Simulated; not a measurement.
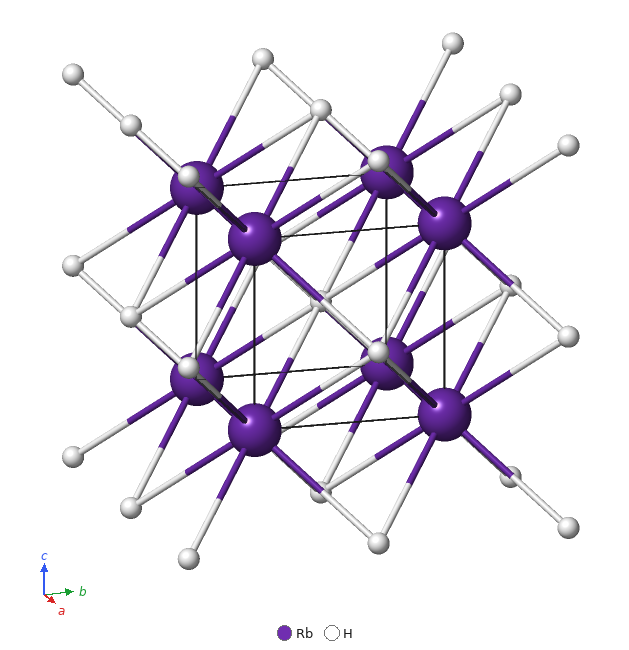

Shown here is a ball-and-stick view of the crystal, taken slightly off an axis. Lines trace the edges of the conventional unit cell. Neighbours across the faces are drawn wherever a bond reaches them, in fainter colours.

RbH, caesium chloride (CsCl, B2) type, space group Pm-3m (No. 221), a = 3.775 Å, b = 3.775 Å, c = 3.775 Å, α = 90.00°, β = 90.00°, γ = 90.00°. The model was built from a structure type filled with these elements by a generator (whether the compound takes this form wasn't checked). The cell was then strained or its atoms displaced on purpose. A calculation with the program used it as input.

This one geometry was computed with an electronic-structure code (DFT, plane waves, PAW) at three levels of theory: r2SCAN, HSE06 and PBE. It was relaxed with r2SCAN and then strained.

> How does the band gap change with the level of theory?

PBE: a gap of 2.14 eV, indirect; r2SCAN: a gap of 2.68 eV, indirect; HSE06: a gap of 3.03 eV, indirect.

> Collect the results in a table.

| level | cutoff (eV) | k-mesh of the run's cell | gap (eV) | pressure (GPa) |
| --- | --- | --- | --- | --- |
| r2SCAN | 500 | 8×8×8 | 2.68 | -1.8 |
| HSE06 | 420 | 6×6×6 | 3.03 | -1.6 |
| PBE | 420 | 8×8×8 | 2.14 | -1.3 |

Gaps are taken on the k-mesh, the band path or extra points of each run.

Wall times with 2 atoms in the input: PBE single point, 0.6 s; r2SCAN single point, 1.5 s; HSE06 single point, 16 s. They ran on 4 threads (processor not recorded). The times give a sense of scale, and aren't a controlled comparison. The program was a development build.
